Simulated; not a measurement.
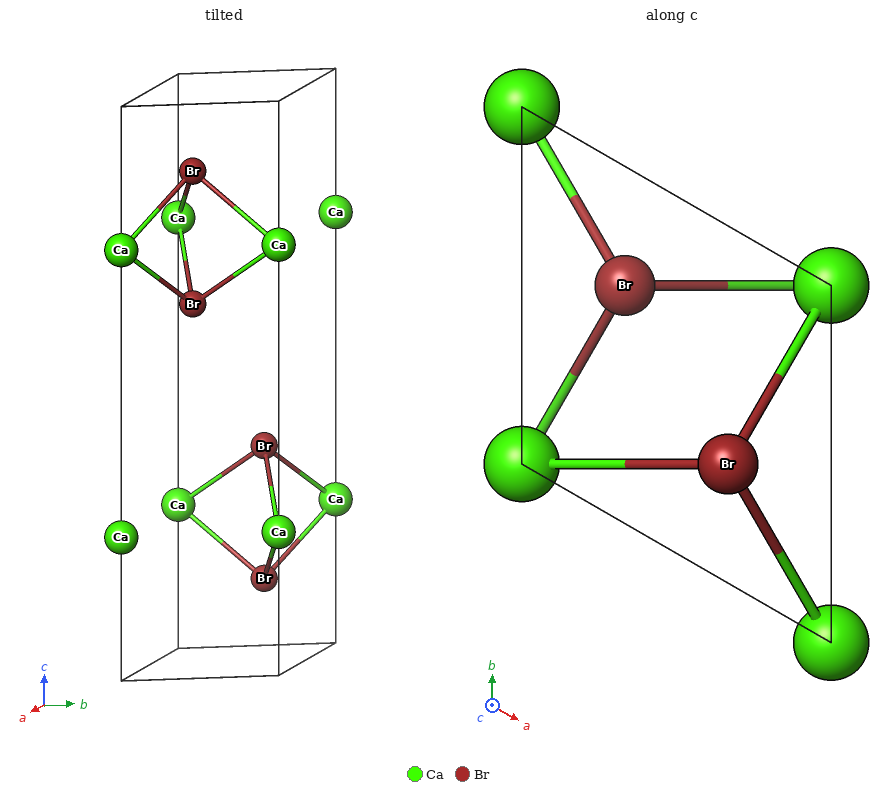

Drawn in the ball-and-stick manner and seen slightly off an axis and along the c axis. One conventional unit cell is framed, with atoms on its boundary repeated. Cell: a = 4.11 Å, b = 4.11 Å, c = 15.19 Å, α = 90.00°, β = 90.00°, γ = 120.00°.

The structure comes from a structure type filled with these elements by a generator (whether the compound takes this form wasn't checked). Earlier steps of the study may have refined or changed the cell and positions. It was run through an electronic-structure code as a DFT input.

Q: Give a description of the structure.

A: Chemical formula CaBr$_{2}$. The atoms follow space group P6_3/mmc (No. 194); the Bravais lattice is primitive hexagonal. The structure type is 2H-NbSe₂ type. With Z = 2, the cell contains 2 Ca, 4 Br. About every Ca there are six Br in a distorted trigonal prismatic arrangement at about 3.0 Å. The neighbours of Br are three Ca in a trigonal pyramidal arrangement at about 3.0 Å. The contacts within bonding distance build CaBr2 layers parallel to (001).

All computed values are from DFT PBE, scalar-relativistic, plane waves, PAW. Settings: plane-wave cutoff 420 eV, k-grid 6×6×2, Gaussian smearing of 0.02 eV, no spin polarisation.

Q: Predict the gap.

A: An insulator at this level, with a gap of 4.05 eV, indirect.

Q: State the Bader charges by element.

A: Ca +1.51 e; Br -0.75 e.

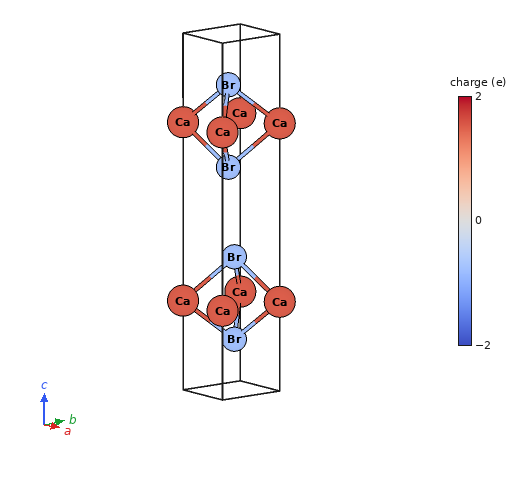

The atoms coloured by those charges. The run's cell of 6 atoms is drawn.

Q: Can this geometry be taken as optimised?

A: Yes. All forces vanish to within 0.01 eV/Å. The pressure is 0.0 GPa, close to zero.

Time and hardware: the PBE single point behind this (6 atoms in its input) took 57 s of wall time on one thread of Arm Neoverse V2, with a peak memory of 0.74 GiB. Launch command: `dft run input.yaml --threads 1 --pin off --max-ram 2048MiB --backend cpu --events-out ev --progress --plain --runs-dir out`. The host was shared with other jobs. The program was a development build.
